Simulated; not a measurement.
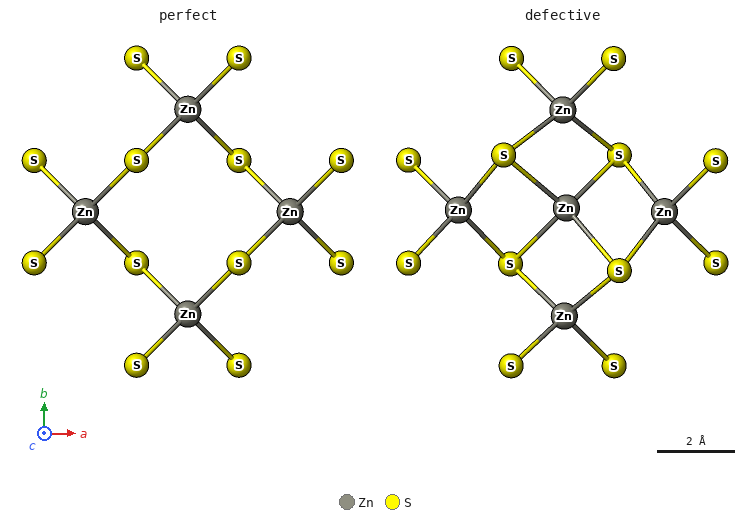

Left: perfect ZnS. Right: the same region with one point defect, after relaxing the atoms in a supercell of 64 sites. The picture is a ball-and-stick view of the atoms within 4.6 Å of one point, in a slice 5.0 Å thick across the line of sight, seen along the c axis.

These are results of DFT, PBEsol, PAW, plane waves, not measurements. Set-up: plane-wave cutoff 420 eV; k-point mesh 1 × 1 × 1; mesh shifted by (0.25, 0.25, 0.25); no spin polarisation. Fermi-Dirac smearing of 0.01 eV. The axes drawn are those of the host's conventional cell.

Which defect is it?

Answer. An extra zinc atom is put between the host's atoms (an interstitial).

The charge state of the cell is 0.

What does the relaxation do around it?

Answer. The Zn atom starts at a place that has, in the undisturbed host, about 4 S at 2.32 Å, 6 Zn at 2.67 to 2.68 Å around it and ends with 4 S at 2.53 to 2.55 Å, 6 Zn at 2.56 to 2.83 Å. Of the host's atoms, a sulfur atom moves furthest from its site, by 0.29 Å. The Zn atom itself moves about 0.20 Å from where it was put, the exact value depending on how a shift of the host is counted.

The PBEsol relaxation behind this (65 atoms in its input) took 4.3 s (wall time) on one NVIDIA GB200 GPU, with 8 threads of Arm Neoverse V2. Launch command: `dft run in.yaml --threads 8 --pin off --max-ram 118750MiB --runs-dir r --events-out ev --progress --plain --backend cuda --devices 0, --max-vram 170GiB`. The machine was shared, so the time is rough. The program was a development build.
